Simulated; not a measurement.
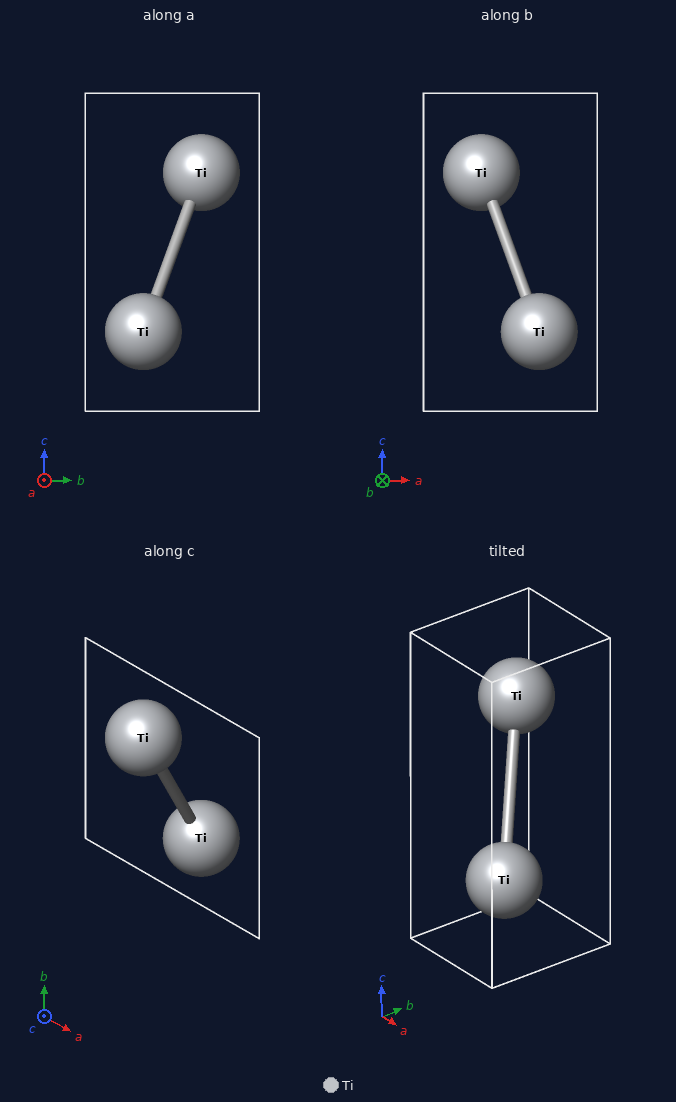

Ball-and-stick representation of a periodic structure, projected along the a axis, along the b axis, along the c axis and slightly off an axis. Lines trace the edges of the unit cell.

Lattice parameters: a = 2.8161 Å, b = 2.8171 Å, c = 4.4609 Å, α = 89.986°, β = 90.028°, γ = 119.988°.

> Convert the drawing into a CIF in P1 with every atom of the cell.

```cif
data_structure
_symmetry_space_group_name_H-M 'P 1'
_symmetry_Int_Tables_number 1
_cell_length_a 2.8161
_cell_length_b 2.8171
_cell_length_c 4.4609
_cell_angle_alpha 89.986
_cell_angle_beta 90.028
_cell_angle_gamma 119.988
_cell_volume 30.65
loop_
_atom_site_label
_atom_site_type_symbol
_atom_site_fract_x
_atom_site_fract_y
_atom_site_fract_z
_atom_site_occupancy
Ti1 Ti 0.3331 0.6669 0.7500 1
Ti2 Ti 0.6661 0.3331 0.2500 1
```

The cell started as a structure type filled with this element by a generator (whether the element takes this form wasn't checked). Earlier steps of the study may have refined or changed the cell and positions. It was run through an electronic-structure code as a DFT input.

At this level of theory the cell isn't at rest (compressed, at 18 GPa), so its distances can differ from those at equilibrium, the more so the softer the solid.

Timing: the PBE equation of state behind this (2 atoms in its input) took 54 s of wall time on one thread (processor not recorded). The program was a development build.
